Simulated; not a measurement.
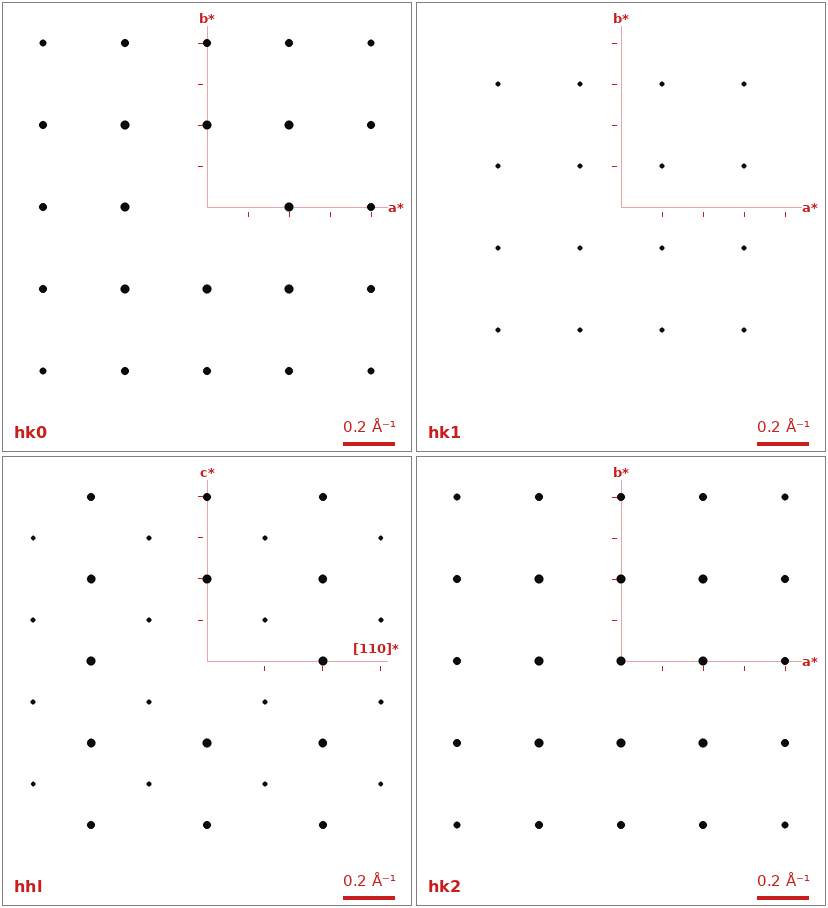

Simulated precession-type sections (X-rays; kinematic intensities, B = 0.5 Å²). The ticks mark integer indices of the conventional cell.

Read the reciprocal cell and give the direct cell.

a* = 0.164, b* = 0.164, c* = 0.164 Å⁻¹; the cell is cubic with a = 6.11 Å.

List the systematic absences.

Reflections are present only under these conditions. hkl: h + k = 2n, h + l = 2n; hk0: h = 2n, k = 2n; hhl: h + l = 2n; h00: h = 2n. The lattice is face-centred (F).

Which space groups fit?

The intensities have Laue symmetry m-3m (the hk0 layer shows 4mm, hk1 shows 4mm). With these conditions the candidates are F432 (No. 209), F-43m (No. 216), Fm-3m (No. 225). Diffraction geometry alone does not choose among them; the structure has Fm-3m. The compound is LaSe. Structure: the end point of a relaxation with DFT, PAW plane waves, pbe; the starting structure was generated, so it need not be a known form of this composition.

The run behind this (2 atoms in its input) took 9.4 s on 2 threads of Intel Xeon Platinum 8375C (Ice Lake), with a peak memory of 0.44 GiB. The host was shared with other jobs. The program was a development build.
